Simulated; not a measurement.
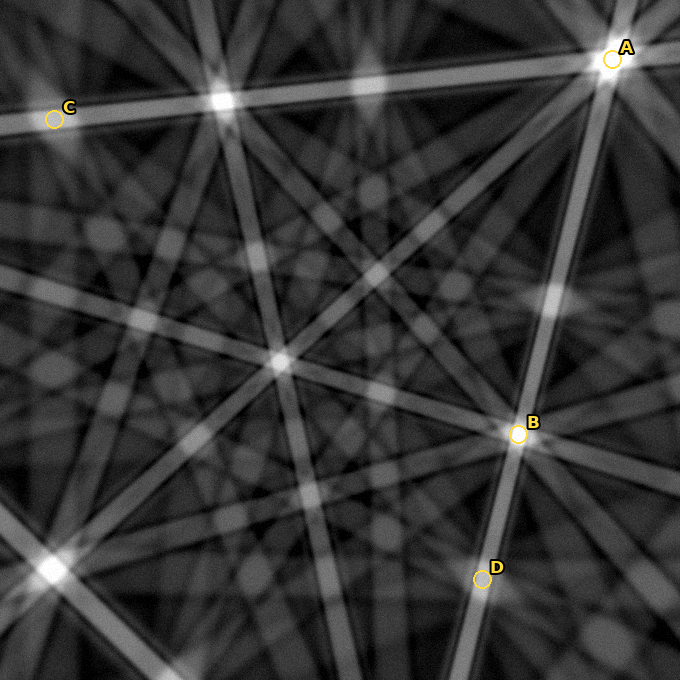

Simulated Kikuchi (electron backscatter) pattern at 20 kV: kinematic bands of width 2θ(Bragg) in gnomonic projection, seen from the camera side; the frame spans ±42° from its centre. Crystal: TiTe, space group Fm-3m (No. 225), a = 5.92 Å. Structure: the geometry relaxed (final pressure about 8.2 GPa) with DFT, PAW plane waves, pbe+U; the starting structure was generated, so it need not be a known form of this composition.

```
Ti Te
1.0
     5.91623    0.00000    0.00000
     0.00000    5.91623    0.00000
     0.00000    0.00000    5.91623
Ti Te
4 4
Direct
  0.00000 0.50000 0.50000
  0.00000 0.00000 0.00000
  0.50000 0.50000 0.00000
  0.50000 0.00000 0.50000
  0.00000 0.00000 0.50000
  0.00000 0.50000 0.00000
  0.50000 0.00000 0.00000
  0.50000 0.50000 0.50000
```

Pole A is [100] and pole B is [101].

Question: Index the poles C and D.

Answer: C is [120], 63.4° from A and 71.6° from B. D is [102], 63.4° from A and 18.4° from B.

Question: Which band joins A and B, and how wide is it?

Answer: It comes from the planes common to both zones. The strongest order is 0 2 0 with d = 2.958 Å, so the band is 2θ = 1.7° wide (λ = 0.0859 Å). Other orders of the same planes (0 4 0, 0 6 0) lie on the same centre line with other widths.

Time and hardware: the run behind this (2 atoms in its input) took 74 s of wall time on 2 threads of Intel Xeon Platinum 8375C (Ice Lake). Launch command: `dft run input.yaml --threads 2 --pin off --max-ram 4096MiB --backend cpu --events-out ev --progress --plain --runs-dir out`. The host was shared with other jobs. The program was a development build.
